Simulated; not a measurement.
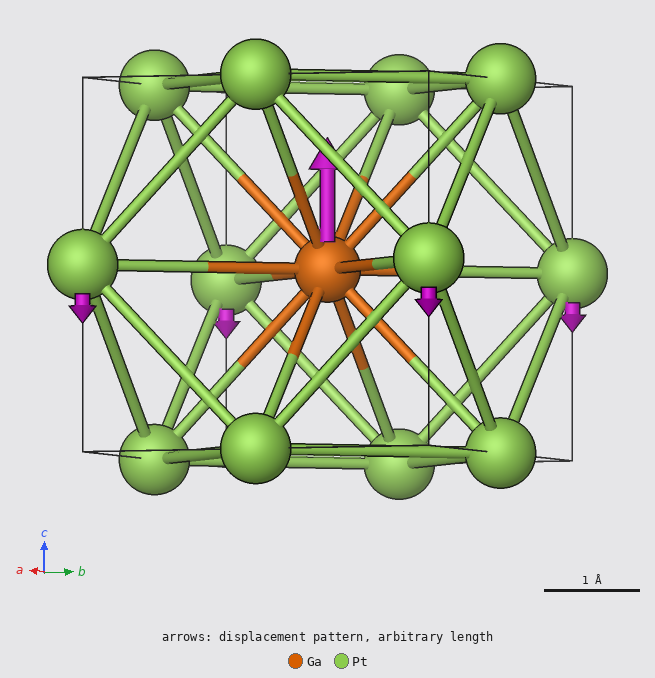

One vibrational mode of crystalline GaPt$_{3}$ (a generated structure) at the zone centre. Displacements are drawn as purple arrows; their common scale and sign are arbitrary. The picture is a ball-and-stick view of the cell of the calculation, seen from a free direction.

Level of theory: DFT PBE, scalar-relativistic, plane waves, PAW. (plane-wave cutoff 420 eV; k-point mesh 12 × 12 × 12; occupations fermi dirac; smearing width 0.15 eV; no spin polarisation)

The frequencies depend somewhat on the k-mesh and the smearing.

> Describe the mode and give its frequency.

This is the T₁u mode (triply degenerate; one member of the set is drawn) at 3.12 THz, optical level 2 of 3, counted from below, infrared-active by symmetry. All motion is along c; the kinetic energy is shared as Ga 80 %, Pt 20 %. In this calculation the crystal has no gap, so free carriers would screen its infrared response.

Run time: the PBE phonon run behind this took 71 min on one thread of Intel Xeon at 2.5 GHz (Skylake/Cascade Lake), with a peak memory of 1.9 GiB. The host was shared, so the time is rough. The program was a development build.
